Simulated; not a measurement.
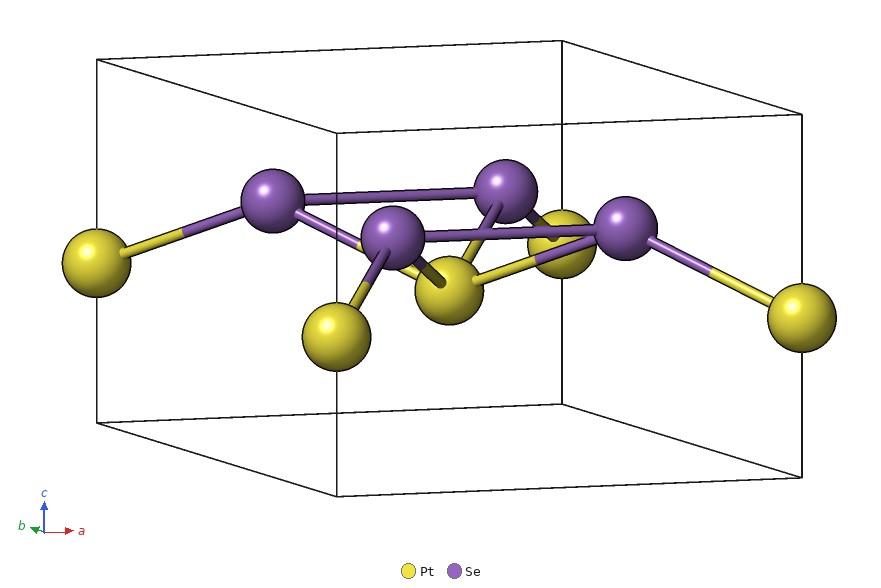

The crystal in a ball-and-stick representation, seen slightly off an axis. The parallelepiped is the conventional unit cell. Cell: a = 5.35 Å, b = 7.59 Å, c = 3.95 Å, α = 90.00°, β = 90.00°, γ = 90.00°.

The starting point was a random cell made by a generator, so it need not be a real form of the compound. Earlier steps of the study, as a rule a relaxation of our own, may have changed the cell and positions, so they can lie some per cent off the listed ones. It was the input of a calculation with the program.

**Characterise what is shown.**

Its composition is PtSe2. Space group Cmm2 (No. 35), lattice base-centred orthorhombic. In the cell are 2 Pt, 4 Se, which makes 2 formula units. Pt is coordinated by four Se at about 2.5 Å. Around each Se lie two Pt and two Se (about 2.5 Å to Pt, 2.7 Å to Se). The contacts within bonding distance build PtSe2 layers parallel to (001).

The calculation used DFT PBE, scalar-relativistic, plane waves, PAW, with E_cut = 420 eV, k-points about 0.14 Å⁻¹ apart, Gaussian smearing of 0.1 eV, no spin polarisation.

**Classify it as metallic or gapped, with the value.**

No gap: in this calculation bands cross the Fermi level.

**What are the atomic charges by Bader's partition?**

Pt -0.02 e; Se +0.01 e.

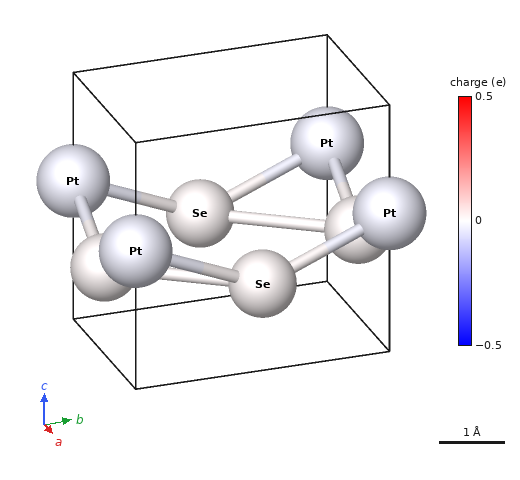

The atoms coloured by those charges. The run's cell of 3 atoms is drawn, so axes and origin can differ from the first picture.

**Is this an equilibrium geometry for the method given?**

Yes. All forces vanish to within 0.01 eV/Å. The pressure is 0.0 GPa, close to zero.

The PBE single point behind this (3 atoms in its input) took 2.9 min of wall time on one thread of Arm Neoverse V1, with a peak memory of 0.8 GiB. The command was `dft run input.yaml --threads 1 --pin off --max-ram 2560MiB --backend cpu --events-out ev --progress --plain --runs-dir out`. The host was shared, and the program was a development build.
